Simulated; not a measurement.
SrZrO3

The calculation's input:

```
crystal:
  lattice:
    - [4.1476675949, 0.0, 0.0]
    - [0.0, 4.1476675949, 0.0]
    - [0.0, 0.0, 4.1476675949]
  atoms:
    - { symbol: Sr, position: [0.0, 0.0, 0.0] }
    - { symbol: Zr, position: [0.5, 0.5, 0.5] }
    - { symbol: O, position: [0.5, 0.5, 0.0] }
    - { symbol: O, position: [0.5, 0.0, 0.5] }
    - { symbol: O, position: [0.0, 0.5, 0.5] }
kpoints:
  mp_grid: { grid: [4, 4, 4] }
  band_path:
    path: [[0.0, 0.0, 0.0], [0.0, 0.5, 0.0], [0.5, 0.5, 0.0], [0.5, 0.5, 0.5]]
    npoints: 1
hamiltonian:
  xc: r2scan0
scf:
  occupations: { method: fixed }
  n_extra_bands: 5
output:
  forces: true
  stress: true
  eigenvalues: true
  write_density: true
  write_potential: true
  elf: true
  volumetric_format: npy
```

Below, planes, directions and counts refer to the conventional cell (a = 4.15 Å, b = 4.15 Å, c = 4.15 Å, α = 90.00°, β = 90.00°, γ = 90.00°).

Space group Pm-3m; started from the cubic perovskite prototype, which need not be the ambient phase; computed pressure about −3 GPa in this cell.

The calculation used DFT, r2SCAN0, plane waves, PAW.

In a PAW calculation such maps are meaningful between the atoms, not at the nuclei.

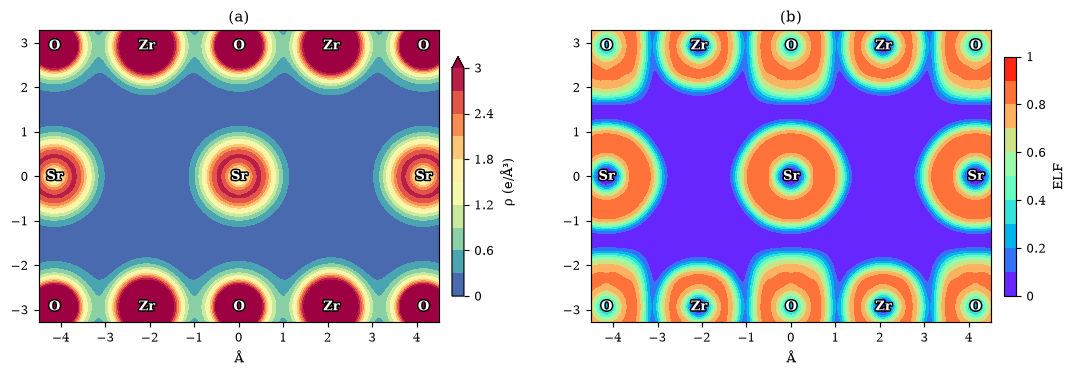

Figure 1. (a) valence electron density; (b) electron localisation function on the (011̄) plane of the conventional cell.

### Describe what can be read from this map.

The section cuts through Sr, Zr and O sites.
Zr–O (2.07 Å): ρ is about 0.71 e/Å³ halfway; the ELF peaks at about 0.85 in the valence shell of O, 0.6 Å from its nucleus, and drops to about 0.20 between the two atoms (no shared electron pair shows on this line).
Sr–O (2.93 Å): ρ at the midpoint is about 0.1 e/Å³; the ELF is about 0.05 at the midpoint (a closed-shell, largely ionic contact).
Between the atoms the lowest density in this plane is 0.02 e/Å³.
The features right at Sr and Zr lie inside the PAW spheres, where the map follows smoothed inner orbitals and isn't to be read closely.

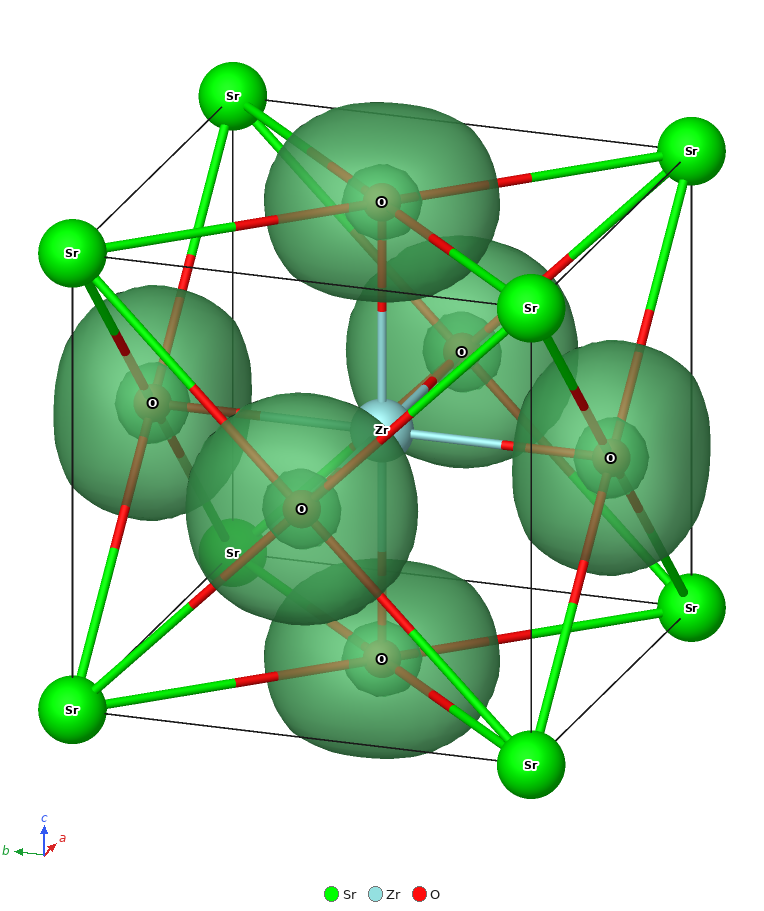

Figure 2. Isosurface of the electron localisation function at 0.65 (green), seen at an oblique angle. Only the valence region is drawn (cores and ρ < 0.01 e/Å³ removed). Sticks mark near contacts.

### What do the ELF domains correspond to?

The surface consists of three regions wrapped around O (the valence shell of each), counted in one cell of 5 atoms. Regions shared between cells count once.

### Does the calculation make it a metal, or give it a gap?

It is gapped, with a Kohn–Sham gap of 6.0 eV at the computed k-points, an upper bound to the gap of this method.

Cost: the r2SCAN0 single point behind this (5 atoms in its input) took 45 s of wall time on one NVIDIA H100 GPU, with 2 threads of AMD EPYC 7R13 (Zen 3). The host was shared, and the program was a development build.
